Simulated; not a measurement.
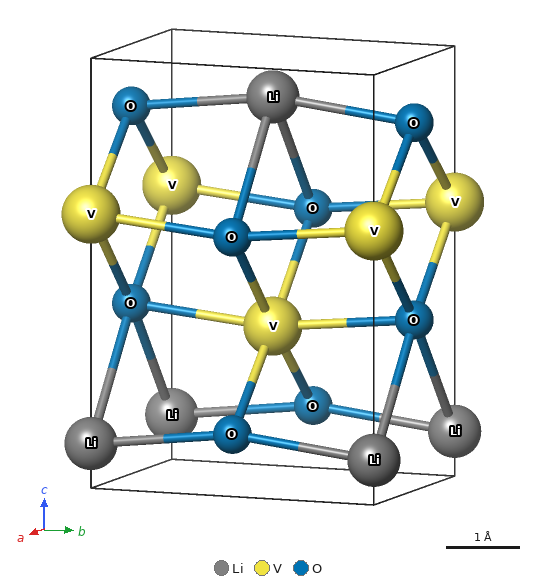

Ball-and-stick drawing of the structure, looking slightly off an axis. The frame is the conventional unit cell; atoms at its boundary are shown with their periodic copies. Cell: a = 2.94 Å, b = 4.19 Å, c = 5.96 Å, α = 90.00°, β = 90.00°, γ = 90.00°.

The starting point was a generated cell, made by putting these elements into a known structure type (the compound may or may not exist in this form). This is the structure after a relaxation with the program, DFT, PAW plane waves, r2SCAN+U.

**What is this?**

The compound is LiVO$_{2}$. The lattice is primitive orthorhombic and the space group Pmmn (No. 59). With Z = 2, the cell contains 2 Li, 2 V, 4 O. Li is surrounded by six O in a distorted octahedral arrangement at about 2.1 to 2.3 Å. The neighbours of V are six O in a distorted octahedral arrangement at about 2.0 to 2.1 Å. O takes two kinds of site: 2b with four Li and two V in a distorted octahedral arrangement (about 2.1 Å to Li, 2.0 Å to V); 2b with four V and two Li in a distorted octahedral arrangement (about 2.1 Å to V, 2.3 Å to Li). Some metal-metal contacts may not be counted. With all bonds counted the structure is a three-dimensional framework. Leaving out the bonds to Li, what remains is VO2 layers parallel to (001).

Theory: DFT, PAW plane waves, r2SCAN+U. Numerical settings: a kinetic-energy cutoff of 500 eV, k-points about 0.37 Å⁻¹ apart, Gaussian smearing of 0.18 eV, U_eff = 3.20 eV on V d, collinear spins.

**Which atoms carry magnetic moments in this run, and how do they order?**

The state reached is antiferromagnetic. Sizes: V 1.5 μB; net moment 0.0 μB in the run's cell of 8 atoms.

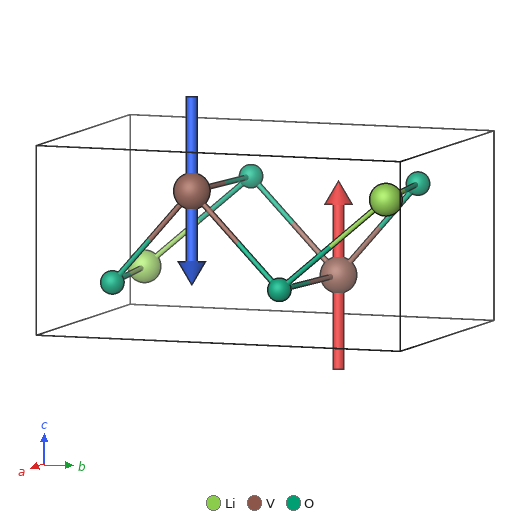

Site moments above 0.25 μB as arrows, small induced ones on non-metal atoms left out (red along the largest or up, blue against, purple across). The run's cell of 8 atoms is drawn, so axes and origin can differ from the first picture.

**What does the calculation say: metal or gapped?**

A semiconductor at this level, with a gap of 1.91 eV on the k-mesh.

**How charged are the atoms, by the Bader scheme?**

Li +0.90 e; V +1.96 e; O -1.43 e.

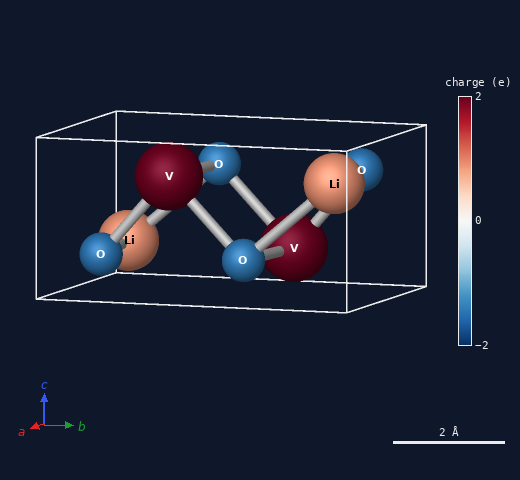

The atoms coloured by those charges. The run's cell of 8 atoms is drawn, so axes and origin can differ from the first picture.

**Has the structure come to rest?**

Yes. All forces vanish to within 0.01 eV/Å. The pressure is 0.0 GPa, close to zero.

The run behind this (8 atoms in its input) needed 3.9 min of wall time on 2 threads of Arm Neoverse V1, with a peak memory of 0.65 GiB. Launch command: `dft run input.yaml --threads 2 --pin off --max-ram 4096MiB --backend cpu --events-out ev --progress --plain --runs-dir out`. The host was shared, so the time is rough. The program was a development build.
